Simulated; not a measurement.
# What a change does: geometry relaxation on Al

System: Al (P6₃/mmc, 2 atoms in the cell).
Method of run A: DFT, PBEsol, PAW with the program's default frozen-core files, scalar-relativistic, no spin polarisation.

Its volume is 0.60 times that of the source entry. Text and figures count atoms from 1; the logs count them from 0 in places.

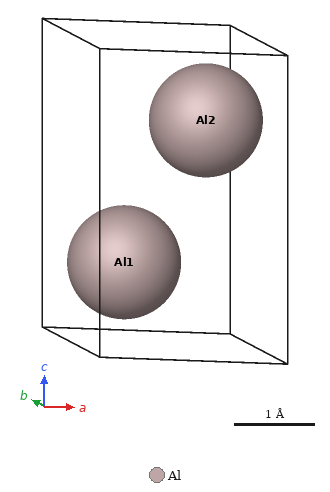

**Figure 1.** The starting structure (spheres-only view of the cell of the calculation, seen slightly off an axis; atoms are numbered from 1 in the order of the input). An atom can appear more than once, as a periodic image.

## The input, run A
```yaml
crystal:
  lattice:
    - [2.4038888987, 0.0, 0.0]
    - [-1.2019444494, 2.0818288541, 0.0]
    - [0.0, 0.0, 3.9106712327]
  atoms:
    - { symbol: Al, position: [0.3333333333, 0.6666666667, 0.25] }
    - { symbol: Al, position: [0.6666666667, 0.3333333333, 0.75] }
kpoints:
  mp_grid: { grid: [17, 17, 9] }
scf:
  occupations: { method: fermi_dirac, width: 0.05 }
hamiltonian:
  xc: pbesol
  pseudopotentials: { kind: paw }
output:
  forces: true
  stress: true
relax:
  f_tol: 0.005
  max_steps: 30
  cell: { stress_tol: 0.35, fix: [volume] }
```

Command:
```bash
dft run input.yaml --threads 1 --pin off --max-ram 2048MiB --backend cpu --events-out ev --progress --plain --runs-dir out
```

Hardware: 1 thread of Arm Neoverse V1, 112 GiB of memory available, shared host.

## Output, shortened to warnings, some set-up lines, iterations and results (run A)
```
Basis set: ecut = 420 eV, 379 PW (Γ), exchange–correlation on 36×36×54 points (8 copies of the dense FFT grid, shifted against one another)
Symmetry: 24 space group operations
k-points: 165 of 2601
Initial density: superposition of atomic densities (neutral atoms: chi_scale 0, normalization atom), corrected by the library's trained network
[...]
SCF iter   1: F=—  HF=-1045.938777 eV  |F-HF|=—  |Δ(HF+E_count)|=         —  Δρ=4.11e-3  dr2=2.56e-3  ethr=1.77e-3  ⟨swp⟩=6.2  Hψ=10275  notcnv=0
SCF iter   2: F=—  HF=-1045.937896 eV  |F-HF|=—  |Δ(HF+E_count)|=   8.82e-4  Δρ=2.56e-3  dr2=1.02e-3  ethr=4.26e-5  ⟨swp⟩=1.3  Hψ=2532  notcnv=0  defer=1
SCF iter   3: F=—  HF=-1045.937340 eV  |F-HF|=—  |Δ(HF+E_count)|=   5.56e-4  Δρ=1.04e-4  dr2=1.24e-6  ethr=1.70e-5  ⟨swp⟩=1.0  Hψ=1143  notcnv=0  defer=1
SCF iter   4: F=—  HF=-1045.937329 eV  |F-HF|=—  |Δ(HF+E_count)|=   1.05e-5  Δρ=9.58e-6  dr2=1.33e-8  ethr=2.07e-8  ⟨swp⟩=2.2  Hψ=1645  notcnv=0  defer=1
SCF iter   5: F=-1045.937329 eV  HF=-1045.937329 eV  |F-HF|=8.53e-11  |Δ(HF+E_count)|=   4.76e-9  Δρ=1.51e-6  dr2=1.45e-10  ethr=2.21e-10  ⟨swp⟩=2.2  Hψ=1611  notcnv=0  …
[... 12 lines ...]
relax step   3: F+E_penalty+E_count = -1045.93758251 eV  Δ(F+E_penalty+E_count) = -6.840e-5 eV  max|allowed force component| = 6.476e-17 eV/Å  Δτ_max = 0.0000 Å  P = +117.642 …
SCF iter   1: F=—  HF=-1045.937588 eV  |F-HF|=—  |Δ(HF+E_count)|=         —  Δρ=4.09e-6  dr2=7.65e-10  ethr=1.04e-9  ⟨swp⟩=4.2  Hψ=14447  notcnv=0
SCF iter   2: F=-1045.937580 eV  HF=-1045.937580 eV  |F-HF|=1.63e-10  |Δ(HF+E_count)|=   7.93e-6  Δρ=2.02e-6  dr2=1.52e-10  ethr=1.27e-11  ⟨swp⟩=4.4  Hψ=3285  notcnv=0
SCF 4 converged in 2 iterations: F = -1045.937580 eV  dr2 = 1.52e-10
relax step   4: F+E_penalty+E_count = -1045.93758026 eV  Δ(F+E_penalty+E_count) = +2.248e-6 eV  max|allowed force component| = 6.014e-17 eV/Å  Δτ_max = 0.0000 Å  P = +117.642 …
basis re-selected at this cell: Δ(F+E_penalty+E_count) = +2.248e-6 eV, ΔP = -0.000 GPa vs the last step (what re-selecting the basis moved, of the pressure what is left beyond the Pulay correction that the steps carried, after the strain that the cell walked since its last selection, with what the …
SCF converged after 2 iterations
Free energy (F): -1045.937580 eV
Harris-Foulkes:  -1045.937580 eV  (|F-HF|=1.63e-10)
Internal energy: -1045.932831 eV  (E = F + TS)
E sigma→0 (E₀):  -1045.935206 eV
Entropy (-TS):   -0.004749 eV (-2.374 meV/atom)
Fermi energy:    14.498486 eV
--- Per-component energies (eV) ---
  E_band       = 50.833579
  E_kinetic    = 66.262132
  E_local      = 35.451887  (includes V_loc(G=0)·N_el)
  E_nonlocal   = 25.767586
  E_hartree    = 0.757857
  E_xc         = -86.845295
  E_vxc        = -68.357666  (∫ρ·V_xc dr)
  E_paw        = -912.371298  (= ΣΔE_a)
  E_vpaw       = -9.806067  (= ΣTr[D̂ρ^β])
  E_aug_tail   = -0.000007  (compensation charges beyond the density's cutoff)
  E_ewald      = -174.993971
  E_core_change = 0.038278  (= ΣΔE_core)
  E_smearing   = -0.004749  (= −TS)
  E_closure    = 0.000000  (closes the sum)
  Σ components = -1045.937580   (vs F -1045.937580, Δ=0.00e0)
--- Forces (eV/Å), atoms counted from 1 ---
  atom   1  Al     0.00000000     0.00000000     0.00000000
  atom   2  Al    -0.00000000    -0.00000000     0.00000000
  max |Σ_I F_I| component: 0.00e0 eV/Å
--- Stress (GPa, compression-positive) ---
      117.631082      -0.000000       0.000000
       -0.000000     117.631082       0.000000
        0.000000       0.000000     117.662510
  P = ⅓ Tr σ = 117.6416 GPa (1176.416 kbar)
--- Relaxed structure (3 steps of the walk, 3 accepted, 1 SCFs on fresh bases) ---
  F+E_penalty+E_count = -1045.93758026 eV   max|allowed force component| = 6.014e-17 eV/Å   (the final SCF, on the basis selected at the relaxed cell)
  cell:  # Å, volume = 19.5709 Å³
    - [2.4010505057077074, 2.883344603858143e-11, 0.0]
    - [-1.2005252528788242, 2.0793707336979312, 0.0]
    - [0.0, 0.0, 3.919922668776376]
  atoms:
    - { symbol: Al, position: [0.33333333333333326, 0.6666666666666665, 0.25] }
    - { symbol: Al, position: [0.6666666666666667, 0.33333333333333326, 0.75] }
```

For run B the input was changed thus:
```diff
+  initial_density: { chi_scale: 0.1 }
-  xc: pbesol
+  xc: lda
```

How does run B compare with run A?

The total energies belong to different methods, so their difference says nothing on which is more stable or more accurate. The pressure goes from 117.64 to 110.56 GPa. The functional changes from PBEsol to LDA. Along LDA, PBEsol, PBE and RPBE the binding weakens and the preferred volume grows, so the same cell is under more pressure with the later ones. The number of SCF iterations is the same.

## Output, shortened to warnings, some set-up lines, iterations and results (run B)
```
Basis set: ecut = 420 eV, 379 PW (Γ)
Symmetry: 24 space group operations
k-points: 165 of 2601
Initial density: superposition of atomic densities (chi_scale 0.1, normalization cell)
[...]
SCF iter   1: F=—  HF=-1023.322394 eV  |F-HF|=—  |Δ(HF+E_count)|=         —  Δρ=4.16e-2  dr2=2.62e-1  ethr=3.10e-3  ⟨swp⟩=5.5  Hψ=10157  notcnv=0
SCF iter   2: F=—  HF=-1023.022816 eV  |F-HF|=—  |Δ(HF+E_count)|=   3.00e-1  Δρ=2.70e-2  dr2=1.12e-1  ethr=3.10e-3  ⟨swp⟩=2.0  Hψ=3087  notcnv=0  defer=21
SCF iter   3: F=—  HF=-1022.904304 eV  |F-HF|=—  |Δ(HF+E_count)|=   1.19e-1  Δρ=1.94e-3  dr2=5.69e-4  ethr=1.86e-3  ⟨swp⟩=2.0  Hψ=1745  notcnv=0  defer=21
SCF iter   4: F=—  HF=-1022.903892 eV  |F-HF|=—  |Δ(HF+E_count)|=   4.12e-4  Δρ=5.37e-5  dr2=2.40e-7  ethr=9.48e-6  ⟨swp⟩=2.2  Hψ=1538  notcnv=0  defer=21
SCF iter   5: F=—  HF=-1022.903892 eV  |F-HF|=—  |Δ(HF+E_count)|=   2.72e-7  Δρ=5.30e-6  dr2=2.32e-9  ethr=1.67e-9  ⟨swp⟩=4.3  Hψ=3250  notcnv=0
[... 12 lines ...]
relax step   3: F+E_penalty+E_count = -1022.90418620 eV  Δ(F+E_penalty+E_count) = -8.625e-5 eV  max|allowed force component| = 3.701e-17 eV/Å  Δτ_max = 0.0000 Å  P = +110.557 …
SCF iter   1: F=—  HF=-1022.904185 eV  |F-HF|=—  |Δ(HF+E_count)|=         —  Δρ=5.13e-6  dr2=8.35e-10  ethr=1.23e-9  ⟨swp⟩=4.1  Hψ=14545  notcnv=0
SCF iter   2: F=-1022.904185 eV  HF=-1022.904185 eV  |F-HF|=3.96e-10  |Δ(HF+E_count)|=  9.78e-10  Δρ=2.56e-6  dr2=1.97e-10  ethr=1.39e-11  ⟨swp⟩=3.6  Hψ=2828  notcnv=0
SCF 4 converged in 2 iterations: F = -1022.904185 eV  dr2 = 1.97e-10
relax step   4: F+E_penalty+E_count = -1022.90418512 eV  Δ(F+E_penalty+E_count) = +1.077e-6 eV  max|allowed force component| = 2.776e-17 eV/Å  Δτ_max = 0.0000 Å  P = +110.556 …
basis re-selected at this cell: Δ(F+E_penalty+E_count) = +1.077e-6 eV, ΔP = -0.000 GPa vs the last step (what re-selecting the basis moved, of the pressure what is left beyond the Pulay correction that the steps carried, after the strain that the cell walked since its last selection, with what the …
SCF converged after 2 iterations
Free energy (F): -1022.904185 eV
Harris-Foulkes:  -1022.904185 eV  (|F-HF|=3.96e-10)
Internal energy: -1022.899384 eV  (E = F + TS)
E sigma→0 (E₀):  -1022.901785 eV
Entropy (-TS):   -0.004801 eV (-2.401 meV/atom)
Fermi energy:    14.334021 eV
--- Per-component energies (eV) ---
  E_band       = 49.956919
  E_kinetic    = 66.121592
  E_local      = 34.604766  (includes V_loc(G=0)·N_el)
  E_nonlocal   = 26.860674
  E_hartree    = 0.720853
  E_xc         = -86.740261
  E_vxc        = -68.486033  (∫ρ·V_xc dr)
  E_paw        = -889.584429  (= ΣΔE_a)
  E_vpaw       = -10.585774  (= ΣTr[D̂ρ^β])
  E_aug_tail   = -0.000011  (compensation charges beyond the density's cutoff)
  E_ewald      = -174.994001
  E_core_change = 0.111433  (= ΣΔE_core)
  E_smearing   = -0.004801  (= −TS)
  E_closure    = 0.000000  (closes the sum)
  Σ components = -1022.904185   (vs F -1022.904185, Δ=0.00e0)
--- Forces (eV/Å), atoms counted from 1 ---
  atom   1  Al     0.00000000     0.00000000     0.00000000
  atom   2  Al    -0.00000000    -0.00000000     0.00000000
  max |Σ_I F_I| component: 0.00e0 eV/Å
--- Stress (GPa, compression-positive) ---
      110.544467      -0.000000       0.000000
       -0.000000     110.544467       0.000000
        0.000000       0.000000     110.579952
  P = ⅓ Tr σ = 110.5563 GPa (1105.563 kbar)
--- Relaxed structure (3 steps of the walk, 3 accepted, 1 SCFs on fresh bases) ---
  F+E_penalty+E_count = -1022.90418512 eV   max|allowed force component| = 2.776e-17 eV/Å   (the final SCF, on the basis selected at the relaxed cell)
  cell:  # Å, volume = 19.5709 Å³
    - [2.400755165675631, 2.8829899362506765e-11, 0.0]
    - [-1.2003775828627832, 2.0791149617274005, 0.0]
    - [0.0, 0.0, 3.9208871830374066]
  atoms:
    - { symbol: Al, position: [0.3333333333333333, 0.6666666666666666, 0.25] }
    - { symbol: Al, position: [0.6666666666666667, 0.3333333333333333, 0.75] }
```

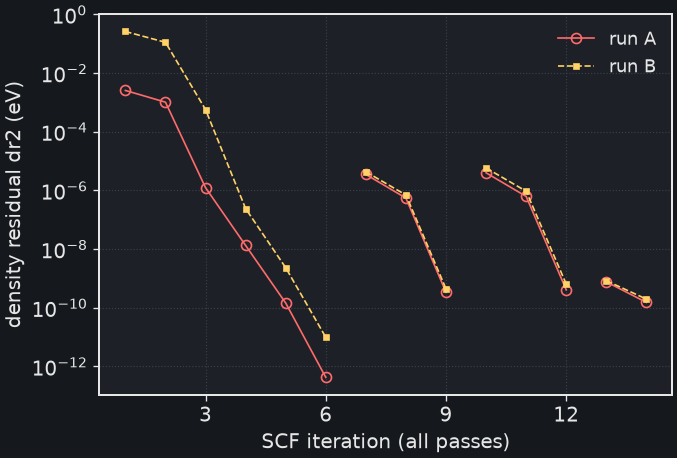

**Figure 2.** Convergence of the two runs: density residual dr2 against the SCF iteration. A break in a curve parts two SCF passes. Run A takes 14 iterations in all, and run B takes 14.

## The two runs side by side

| quantity | run A | run B |
| --- | --- | --- |
| outcome | converged | converged |
| free energy per atom (eV) | −522.9688 | −511.4521 |
| energy per atom, smearing taken to zero (eV) | −522.9676 | −511.4509 |
| pressure (GPa) | 117.64 | 110.56 |
| largest force (eV/Å) | 0.000 | 0.000 |
| SCF iterations | 14 | 14 |
| irreducible k-points | 165 | 165 |
| wall time (shared host) | 5.2 s | 5.1 s |

For run A: The cell is under a pressure of 118 GPa at this level, so it is not at its volume of zero pressure. For run B: The cell is under a pressure of 111 GPa at this level, so it is not at its volume of zero pressure.
